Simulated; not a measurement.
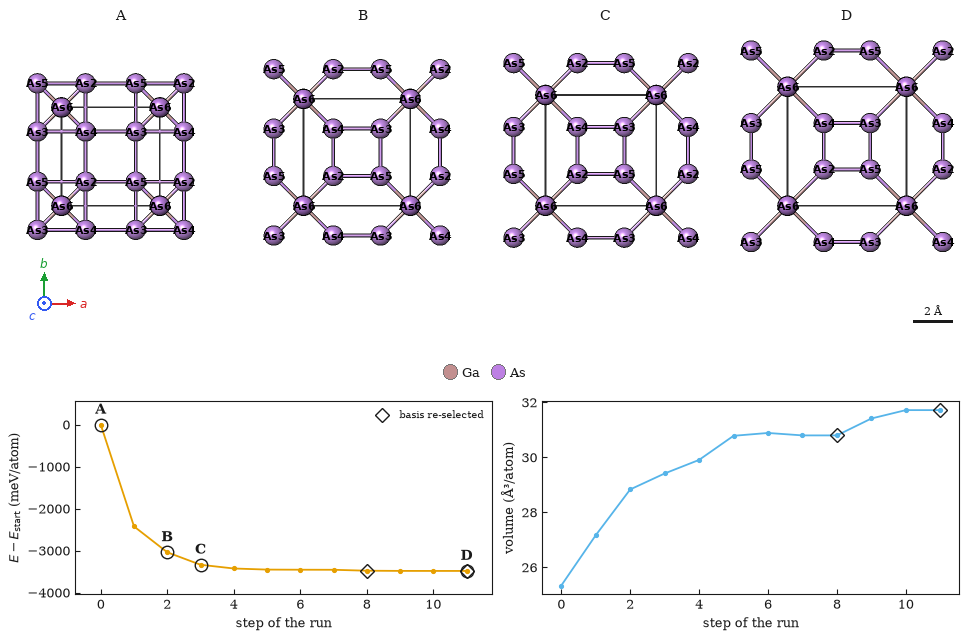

Frames of a relaxation of crystalline GaAs5 (a generated structure, set up in P4/mmm) (coarse preliminary run), marked on the history of the run. The picture is a ball-and-stick view of the cell of the calculation, seen along the c axis.

Theory: DFT PBE, scalar-relativistic, plane waves, PAW. Settings: plane-wave cutoff 420 eV; k-point mesh 4 × 4 × 4; occupations gaussian; smearing width 0.1 eV; no spin polarisation; cell and atoms relaxed; force threshold 0.04 eV/Å; at most 70 steps.

### Describe the path.

The largest moves relative to the cell, 0.53 Å, are those of As atoms. Ga stays in place. The drawn cell changes as follows: a = b 5.126 → 6.201 Å (+21.0 %), c 5.786 → 4.949 Å (−14.5 %); the volume changes by +25.2 %. Among the contacts that change: As–As 2.511 → 3.783 Å, As–Ga 1.776 → 2.675 Å, As–Ga 2.893 → 2.475 Å, As–As 2.615 → 2.418 Å. The space group stays P4/mmm (No. 123). Over 9 accepted moves (11 points after the start) the energy falls by 3481 meV per atom. Largest force component: 15 eV/Å at the start, 0.0039 eV/Å at the end. The pressure goes from 58.42 to 0.06 GPa. At 2 points the geometry stayed and the basis and grid were re-selected for the new cell (energy shift of 22.1 meV per atom at most each time). Energy changes below include the shifts from bases selected anew. From step 0 to 2: As atoms move most (0.26 Å), volume +13.8 %, energy −3037 meV per atom. From step 2 to 3: As atoms move most (0.08 Å), volume +2.0 %, energy −297 meV per atom. From step 3 to 11: As atoms move most (0.15 Å), volume +7.8 %, energy −147 meV per atom.

```tsv
step	E − E(0), meV/atom	largest force component, eV/Å	pressure, GPa	volume, Å³/atom	note
0	0.00	15.4660	58.42	25.341	
1	-2421.78	4.8723	21.80	27.170	
2	-3037.39	2.4569	10.22	28.836	
3	-3334.32	0.7975	4.42	29.418	
4	-3422.99	0.5576	1.12	29.911	
5	-3449.33	0.2966	-0.66	30.788	
6	-3452.31	0.2026	0.29	30.891	
7	-3453.79	0.0095	0.03	30.803	
8	-3475.91	0.0309	1.14	30.803	same geometry, new basis
9	-3480.48	0.0055	0.38	31.417	
10	-3481.19	0.0040	0.07	31.722	
11	-3481.31	0.0039	0.06	31.722	same geometry, new basis
```

Time and hardware: the PBE cell relaxation behind this (6 atoms in its input) took 2.4 min of wall time on one thread of Intel Xeon Platinum 8259CL (Skylake/Cascade Lake), with a peak memory of 0.57 GiB. The command was `dft run input.yaml --threads 1 --pin off --max-ram 2560MiB --backend cpu --events-out ev --progress --plain --runs-dir out`. The host was shared, and the program was a development build.
